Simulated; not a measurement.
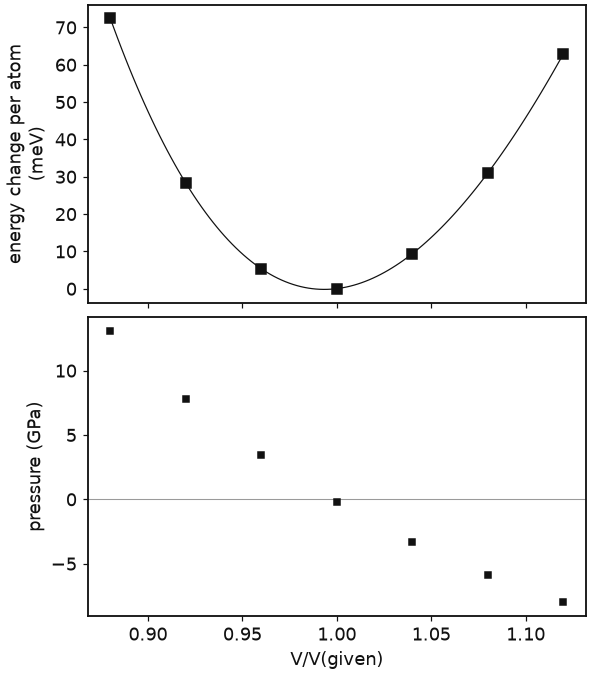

Plotted: energy change per atom and pressure against V/V(given) for Ti, space group Pm-3m (No. 221).

Cell as given: a = 2.600 Å, b = 2.600 Å, c = 2.600 Å, α = 90.00°, β = 90.00°, γ = 90.00°; 1 atom.

Computed with an electronic-structure code: plane-wave DFT, scalar-relativistic PAW made under PBE with cores redone for the functional, no dispersion; the given relaxed cell is scaled uniformly, energy at zero smearing counts from the unscaled cell, pressure at the given Fermi-Dirac smearing is positive in compression. Level: PBEsol, no spin polarisation.

- wave cutoff: 420 eV
- smearing width: 0.1 eV
- k mesh: 14×14×14

V(given) is 17.57 Å³/atom.

**How stiff is the solid, and where is its volume at rest?**

A third-order Birch–Murnaghan fit gives V0 = 17.45 Å³/atom, B0 = 85.5 GPa and B′ = 3.5.

**How does the pressure vary with V/V(given)?**

It falls from 13.07 GPa at V/V(given) 0.88 to −8.01 GPa at 1.12, and changes sign near 1.00.

The computed values:

```tsv
V/V(given)	energy change per atom (meV)	pressure (GPa)
0.88	72.46	13.07
0.92	28.30	7.80
0.96	5.33	3.41
1.00	0.00	-0.25
1.04	9.38	-3.31
1.08	31.03	-5.87
1.12	62.93	-8.01
```

Time and hardware: 7 timed runs behind this (PBEsol equation of state) took 0.64 to 0.93 s of wall time each (median 0.68 s), on 2 threads of Arm Neoverse V2. The hosts were shared, and the program was a development build.
